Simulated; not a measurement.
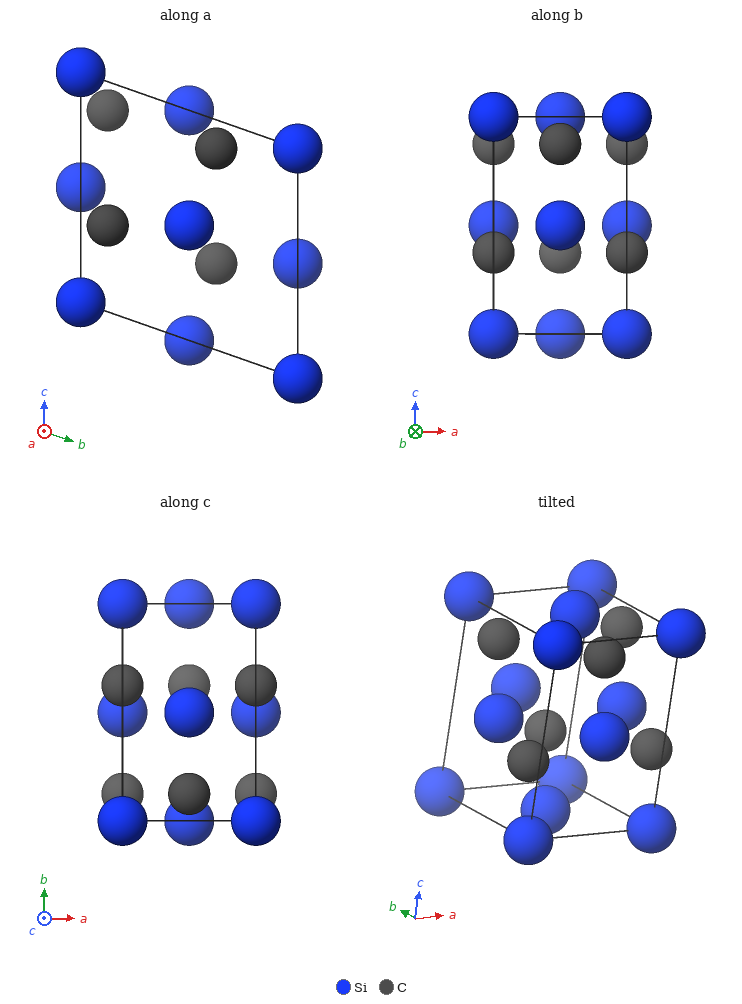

A spheres-only rendering, viewed along the a axis, along the b axis, along the c axis and slightly off an axis. One unit cell is outlined, and atoms on its boundary appear in each equivalent place.

Lattice parameters: a = 3.105 Å, b = 5.356 Å, c = 5.358 Å, α = 109.37°, β = 90.02°, γ = 90.00°. Put a along x and b in the xy plane.

Give the structure in the form of a POSCAR file.

```
Si C
1.0
     3.105    0.000    0.000
     0.000    5.356    0.000
    -0.002   -1.777    5.054
Si C
4 4
Direct
  0.0000 0.0000 0.0000
  0.5000 0.5000 0.0000
  0.5000 0.0000 0.5000
  0.0000 0.5000 0.5000
  0.5000 0.1247 0.8752
  0.0000 0.6247 0.8752
  0.0000 0.1247 0.3752
  0.5000 0.6247 0.3752
```

Provenance: a structure type filled with these elements by a generator (whether the compound takes this form wasn't checked). A relaxation with DFT PBE, scalar-relativistic, plane waves, PAW gave the geometry drawn.

Timing: the PBE cell relaxation behind this (8 atoms in its input) took 46 s on one thread of Arm Neoverse V2, with a peak memory of 0.34 GiB. The host was shared, and the program was a development build.
